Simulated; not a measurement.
**A series of single points on Ge**

System: Ge (C2/c, 2 atoms in the cell).
Method: DFT, revPBE, plane waves (420 eV) with PAW, scalar-relativistic, no spin polarisation.

The 5 runs differ only in the geometry, by an even scaling of the cell at fixed fractional positions.

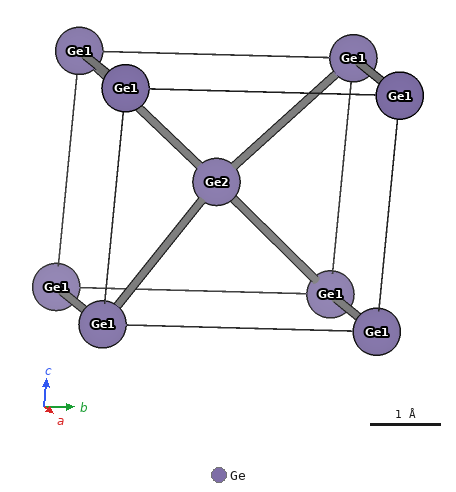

Figure 1. The structure of run 3 (ball-and-stick view of the reduced cell, seen slightly off an axis; atoms are numbered from 1 in the order of the input).

**Input of run 3**
```yaml
crystal:
  lattice:
    - [-2.638505975, 2.6413671349, 1.4588251274]
    - [2.6413671349, -2.638505975, 1.4588251274]
    - [2.6535632204, 2.6535632204, -1.4535849078]
  atoms:
    - { symbol: Ge, position: [0.9999091455, 9.08545e-05, 1.0] }
    - { symbol: Ge, position: [0.7500908545, 0.2499091455, 0.5] }
hamiltonian:
  xc: revpbe
  pseudopotentials:
    kind: paw
    paw:
      Ge: "pseudopotentials/Ge.paw"
basis:
  ecutwfc: 420
  fft_grid_basis: typed
kpoints:
  mp_grid: { grid: [14, 14, 10], shift: [0, 0, 0] }
magnetization:
  spin_polarized: false
scf:
  occupations: { method: fermi_dirac, width: 0.1 }
  lower_state_search: "off"
output:
  stress: true
  write_density: true
  write_potential: true
  elf: true
  volumetric_format: npy
```

Lattice vectors (Å) and fractional positions of run 3:
```
  -2.638506    2.641367    1.458825
   2.641367   -2.638506    1.458825
   2.653563    2.653563   -1.453585
Ge  0.999909  0.000091  1.000000
Ge  0.750091  0.249909  0.500000
```

Run 2 differs from it as follows:
```diff
-    - [-2.638505975, 2.6413671349, 1.4588251274]
-    - [2.6413671349, -2.638505975, 1.4588251274]
-    - [2.6535632204, 2.6535632204, -1.4535849078]
+    - [-2.6042357847, 2.6070597825, 1.4398772019]
+    - [2.6070597825, -2.6042357847, 1.4398772019]
+    - [2.6190974593, 2.6190974593, -1.4347050448]
```

**Results, with one run withheld**

| run | volume per atom (Å³) | free energy per atom, from the lowest run given (meV) | pressure (GPa) |
| --- | --- | --- | --- |
| 1 | 17.304 | 65.91 | 11.03 |
| 2 | 19.663 | ? | ? |
| 3 | 20.450 | 0.00 | −2.30 |
| 4 | 21.236 | 15.93 | −4.12 |
| 5 | 22.023 | 39.85 | −5.57 |

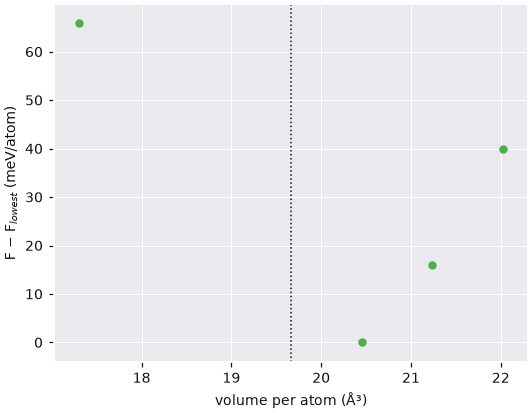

Figure 2. Free energy per atom of the runs given; the dotted line marks run 2.

What should run 2 give?

A quadratic polynomial in V^(−2/3) (the Birch–Murnaghan form), fitted to the 4 runs given, misses them by at most 0.16 meV per atom. With x = V^(−2/3) − 0.13522 Å⁻², it reads F = −3.6084 − 1774.2 x + 4.6654e+05 x² (meV per atom). At run 2 it gives −5.29 meV per atom, and the run itself gives −5.89. The slope of the fit gives a pressure −dF/dV of 0.10 GPa there, and the run prints −0.01 GPa. The two needn't agree exactly: the fit is approximate, and the printed stress carries an error of its own. The fit has its minimum at 19.694 Å³ per atom, where V d²F/dV² gives 63.4 GPa. Cell shape and fractional positions are held, so this is the stiffness under even scaling; the relaxed bulk modulus wasn't computed.

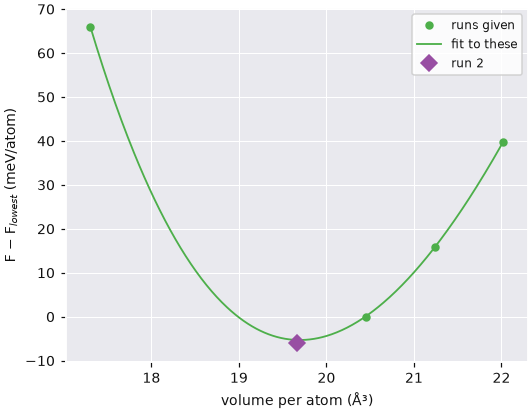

Figure 3. The fit and the withheld run.

**Output, shortened to warnings, some set-up lines, iterations and results (run 2)**
```
Basis set: ecut = 420 eV, 773 PW (Γ)
Symmetry: 4 space group operations
k-points: 534 of 1960
Initial density: superposition of atomic densities (neutral atoms: chi_scale 0, normalization atom), corrected by the library's trained network
[...]
SCF iter   1: F=—  HF=-8597.641573 eV  |F-HF|=—  |Δ(HF+E_count)|=         —  Δρ=2.43e-3  dr2=1.15e-3  ethr=1.77e-3  ⟨swp⟩=5.1  Hψ=39338  notcnv=0
SCF iter   2: F=—  HF=-8597.640931 eV  |F-HF|=—  |Δ(HF+E_count)|=   6.41e-4  Δρ=1.20e-3  dr2=5.13e-4  ethr=4.10e-6  ⟨swp⟩=2.0  Hψ=21216  notcnv=0
SCF iter   3: F=—  HF=-8597.640914 eV  |F-HF|=—  |Δ(HF+E_count)|=   1.71e-5  Δρ=7.24e-4  dr2=1.91e-4  ethr=1.83e-6  ⟨swp⟩=2.0  Hψ=16839  notcnv=0
SCF iter   4: F=—  HF=-8597.640893 eV  |F-HF|=—  |Δ(HF+E_count)|=   2.18e-5  Δρ=9.70e-5  dr2=3.37e-6  ethr=6.82e-7  ⟨swp⟩=2.0  Hψ=11760  notcnv=0
SCF iter   5: F=—  HF=-8597.640894 eV  |F-HF|=—  |Δ(HF+E_count)|=   1.77e-6  Δρ=2.84e-5  dr2=2.18e-7  ethr=1.20e-8  ⟨swp⟩=2.0  Hψ=17113  notcnv=0
SCF iter   6: F=-8597.640894 eV  HF=-8597.640894 eV  |F-HF|=1.36e-9  |Δ(HF+E_count)|=   4.12e-8  Δρ=5.12e-6  dr2=9.13e-9  ethr=3.57e-10  ⟨swp⟩=8.0  Hψ=65494  notcnv=0
SCF 1 converged in 6 iterations: F = -8597.640894 eV  dr2 = 9.13e-9
SCF converged after 6 iterations
Free energy (F): -8597.640894 eV
Harris-Foulkes:  -8597.640894 eV  (|F-HF|=1.36e-9)
Internal energy: -8597.611709 eV  (E = F + TS)
E sigma→0 (E₀):  -8597.626302 eV
Entropy (-TS):   -0.029185 eV (-14.592 meV/atom)
Fermi energy:    10.354984 eV
--- Per-component energies (eV) ---
  E_band       = -242.771833
  E_kinetic    = 219.964593
  E_local      = -4382.371444  (includes V_loc(G=0)·N_el)
  E_nonlocal   = 831.709263
  E_hartree    = 1915.501376
  E_xc         = -150.679851
  E_vxc        = -128.167527  (∫ρ·V_xc dr)
  E_paw        = -4042.797390  (= ΣΔE_a)
  E_vpaw       = -614.908448  (= ΣTr[D̂ρ^β])
  E_aug_tail   = 0.000713  (compensation charges beyond the density's cutoff)
  E_ewald      = -2988.677874
  E_core_change = -0.261096  (= ΣΔE_core)
  E_smearing   = -0.029185  (= −TS)
  E_closure    = 0.000000  (closes the sum)
  Σ components = -8597.640894   (vs F -8597.640894, Δ=0.00e0)
--- Stress (GPa, compression-positive) ---
       -0.150382      -0.359521      -0.016501
       -0.359521      -0.150382      -0.016501
       -0.016501      -0.016501       0.261533
  P = ⅓ Tr σ = -0.0131 GPa (-0.131 kbar)
```

Cost: 5 timed runs behind this (revPBE equation of state; inputs of 2 atoms) took 8.6 to 12 s of wall time each (median 11 s), on 2 threads of Arm Neoverse V2. The hosts were shared, so the times are rough. The program was a development build.
